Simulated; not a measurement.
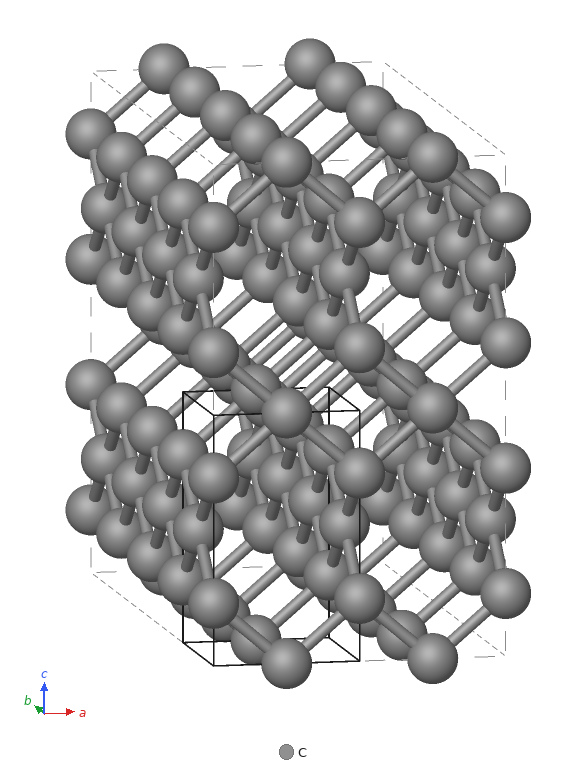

Crystal structure, ball-and-stick style, seen slightly off an axis. Shown are 2×4×2 repeats of the conventional unit cell, one of them outlined in solid lines.

C, space group P4_2/mmc (No. 131), a = 2.44 Å, b = 2.44 Å, c = 4.16 Å, α = 90.00°, β = 90.00°, γ = 90.00°.

Calculation details: unnamed code, DFT PBE, scalar-relativistic, plane waves, PAW; E_cut = 420 eV, an 18×18×12 mesh of k-points, Gaussian smearing of 0.1 eV, no spin polarisation.

> Is the electronic structure metallic or gapped?

No gap: in this calculation bands cross the Fermi level.

> Which way would the volume go on relaxing?

The computed pressure is 0.0 GPa, close to zero.

The initial geometry was a structure type filled with this element by a generator (whether the element takes this form wasn't checked). Earlier steps of the study may have refined or changed the cell and positions. It was run through an electronic-structure code as a DFT input.

The PBE single point behind this (4 atoms in its input) needed 35 s of wall time on one thread of Intel Xeon 6975P-C (Granite Rapids), with a peak memory of 0.47 GiB. The host was shared with other jobs. The program was a development build.
